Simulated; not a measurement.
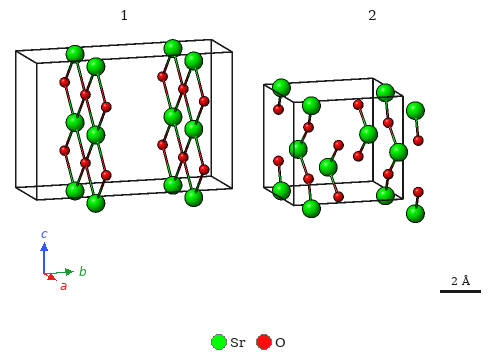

Two geometries of crystalline SrO (built on the random type) (coarse preliminary run), drawn at one scale. One is the start of a relaxation, the other its converged end. A ball-and-stick model of the cell of the calculation, repeated 2 × 1 × 1 with one cell outlined, seen slightly off an axis.

Method: DFT PBE, scalar-relativistic, plane waves, PAW. Set-up: plane-wave cutoff 420 eV; k-point mesh 4 × 4 × 4; occupations gaussian; smearing width 0.1 eV; no spin polarisation; cell and atoms relaxed; force threshold 0.04 eV/Å; at most 70 steps.

> Which one is relaxed?

Structure 1 is the relaxed one. Case: random cell with space group Pccm (No. 49). The largest moves relative to the cell, 1.81 Å, are those of Sr atoms. Largest moves by element: Sr 1.81 Å, O 1.18 Å. The drawn cell changes as follows: a 5.030 → 3.486 Å (−30.7 %), b 5.720 → 10.247 Å (+79.1 %), c 5.244 → 6.957 Å (+32.7 %); the volume changes by +64.7 %. Some distances before and after: Sr–Sr 2.500 → 6.192 Å, O–O 1.537 → 5.118 Å, O–Sr 2.181 → 5.679 Å, Sr–Sr 2.863 → 6.188 Å. New near contacts form: O–Sr (4.14 → 2.46 Å). Among the angles between lasting bonds that change: Sr–O–Sr 167.1° → 180.0°, O–Sr–O 98.6° → 89.9°. The space group (tolerance 0.01 Å) goes from Pccm (No. 49) to P4/mmm (No. 123). After 31 accepted moves (37 points after the start) the energy has fallen by 42.192 eV per cell of the calculation. The largest force component goes from 22 to 0.0008 eV/Å. Pressure: 108.04 GPa at the start and 0.06 GPa at the end. The line search rejected the trial step at point 28 of the run, counted from 0. At 5 points the geometry stayed and the basis and grid were re-selected for the new cell (energy shift of 1.290 eV per cell of the calculation at most each time).

Timing: the PBE cell relaxation behind this (8 atoms in its input) took 5.9 min (wall time) on one thread of Arm Neoverse V2, with a peak memory of 0.53 GiB. Launch command: `dft run input.yaml --threads 1 --pin off --max-ram 2560MiB --backend cpu --events-out ev --progress --plain --runs-dir out`. The host was shared, and the program was a development build.
